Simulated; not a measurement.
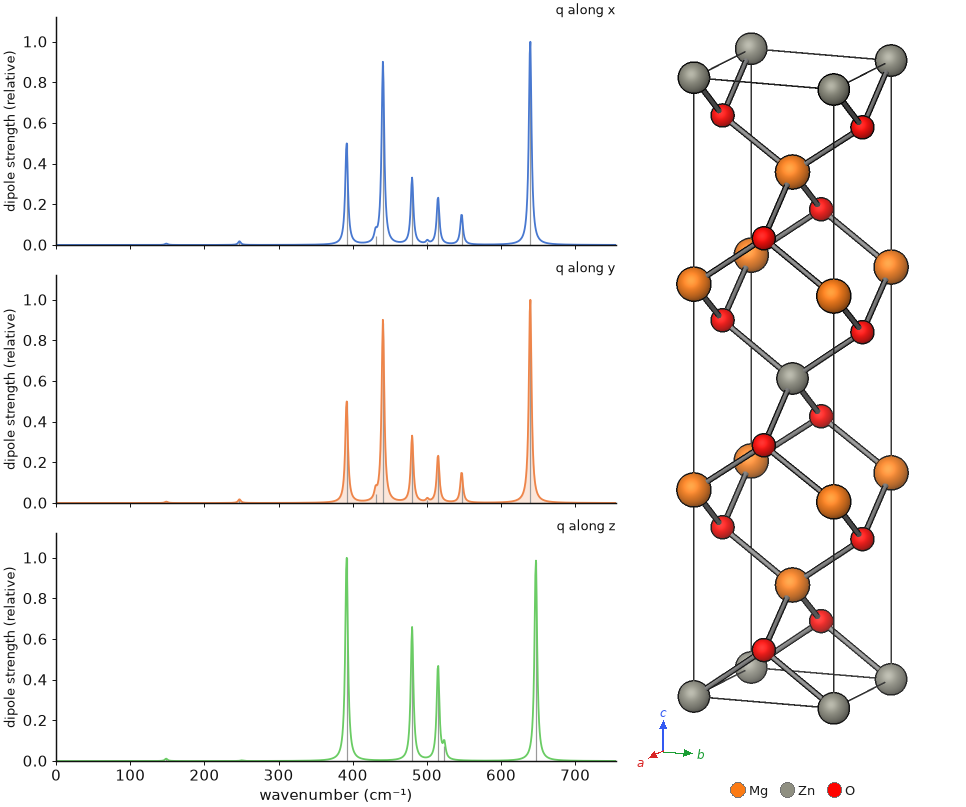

**Figure.** Polar optical modes, transverse and longitudinal, for each direction of approach to the zone centre for Mg₂ZnO₃, space group I-4m2 (No. 119) (cell built by us, not taken from a database). Lines are broadened by Lorentzians of 4.3 cm⁻¹ full width; each panel is scaled to its strongest line. The conventional cell is drawn beside the plot.

Along x the polar lines lie at 391.7, 430.8, 440.7, 480.0, 515.0, 546.8, 639.3 cm⁻¹; along y the polar lines lie at 391.7, 430.8, 440.7, 480.0, 515.0, 546.8, 639.3 cm⁻¹; along z the polar lines lie at 391.7, 480.0, 515.0, 523.5, 646.9 cm⁻¹ (lines above 2 % of the strongest).

Method: optical phonons of an insulator on the approach to the zone centre along x, y and z with the field of polar modes, imaginary frequencies are negative; plane waves with PAW datasets. Level: PBE, no spin polarisation.

- wave cutoff: 420 eV
- k mesh: 12×12×12
- occupations: fixed
- pressure: 0 GPa

The given structure:
```
CELL_PARAMETERS angstrom
-1.63767 1.63767 6.85374
1.63767 -1.63767 6.85374
1.63767 1.63767 -6.85374
ATOMIC_POSITIONS crystal
Mg 0.66629 0.66629 0.00000
Mg 0.33371 0.33371 0.00000
Zn 0.00000 0.00000 0.00000
O 0.58451 0.08451 0.50000
O 0.25000 0.75000 0.50000
O 0.91549 0.41549 0.50000
```

Input file:
```
crystal:
  lattice:
    - [-1.6376659541, 1.6376659541, 6.8537383688]
    - [1.6376659541, -1.6376659541, 6.8537383688]
    - [1.6376659541, 1.6376659541, -6.8537383688]
  atoms:
    - { symbol: Mg, position: [0.6662894441, 0.6662894441, 0.0] }
    - { symbol: Mg, position: [0.3337105559, 0.3337105559, 0.0] }
    - { symbol: Zn, position: [0.0, 0.0, 0.0] }
    - { symbol: O, position: [0.5845070414, 0.0845070414, 0.5] }
    - { symbol: O, position: [0.25, 0.75, 0.5] }
    - { symbol: O, position: [0.9154929586, 0.4154929586, 0.5] }
basis:
  ecutwfc: 420
kpoints:
  mp_grid: { grid: [12, 12, 12] }
hamiltonian:
  xc: pbe
scf:
  occupations: { method: fixed }
output:
  eigenvalues: true
phonons:
  method: dfpt
  dielectric: true
  rigid_motions: translations
  eigenvectors: true
```

Run as:
```bash
dft run input.yaml --threads 4 --pin off --max-ram 8192MiB --backend cpu --events-out ev --progress --plain --runs-dir out
```

Cost: the PBE phonon run behind this took 30 min (wall time) on 4 threads of Intel Xeon Platinum 8488C (Sapphire Rapids), with a peak memory of 6.5 GiB. The host was shared with other jobs. The program was a development build.
